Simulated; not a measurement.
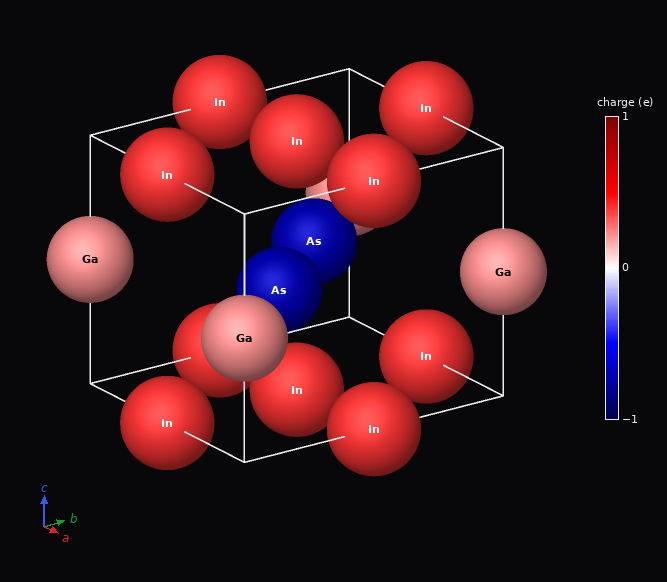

Drawn in the spheres-only manner and seen slightly off an axis. The outline marks the simulation cell. The atoms of this In3GaAs2 cell are coloured by their Bader charge.

The numbers come from DFT PBE, scalar-relativistic, plane waves, PAW, using wavefunction cutoff 420 eV, a 6×6×10 sampling of the Brillouin zone, Gaussian smearing of 0.1 eV, no spin polarisation.

Q: Which element is the most positive, and which the most negative?

A: Most positive: In; most negative: As. Charges: about In +0.4 e; Ga +0.2 e; As -0.7 e.

The structure comes from a structure type filled with these elements by a generator (whether the compound takes this form wasn't checked). Earlier steps of the study, as a rule a relaxation of our own, may have changed the cell and positions, so they can lie some per cent off the listed ones. It was run through an electronic-structure code as a DFT input.

Timing: the PBE single point behind this (6 atoms in its input) took 3 min on one thread of AMD EPYC (Zen 3), with a peak memory of 0.94 GiB. The host was shared with other jobs. The program was a development build.
